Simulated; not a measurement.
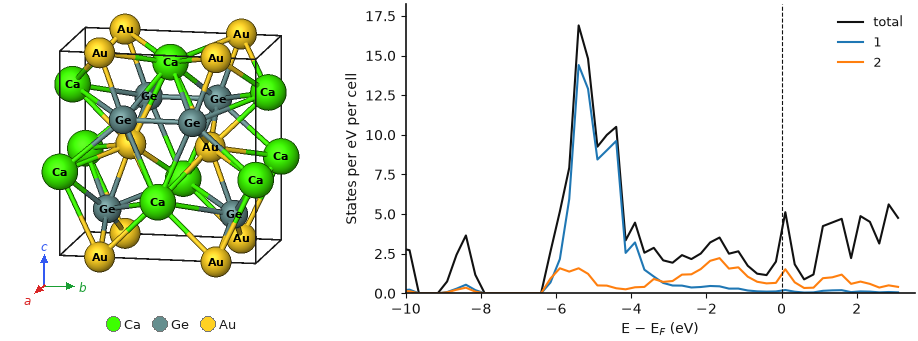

Density of states, beside the structure. Energies are counted from the Fermi level. The partial curves are projected on Löwdin-orthogonalised atomic shells; they sum to less than the total at higher energies, where shells without a projector contribute.

Calculation on CaGeAu, space group Imm2 (No. 44), 6 atoms in the cell.

DFT with PBE, PAW plane waves, no spin polarisation, 6×9×6 k mesh.

The numbered curves are projections. Which is which? The candidates: Au 5d, Ge 4p.

Answer. 1 is Au 5d; 2 is Ge 4p.

Metal or insulator, and how many states lie at the Fermi level?

Answer. It is a metal. The density of states at the Fermi level isn't well fixed here: it changes fast, and within 0.3 eV it runs from 1.5 to 5.1 per eV and cell.

The structure was built from a prototype or by substitution, so it need not be a known phase. The atoms aren't at rest in this cell (largest force 0.7 eV/Å), so the relaxed material can differ. Spin-orbit coupling is left out, which matters for Au.

The run behind this (6 atoms in its input) needed 80 s (wall time) on one thread (processor not recorded). The program was a development build.
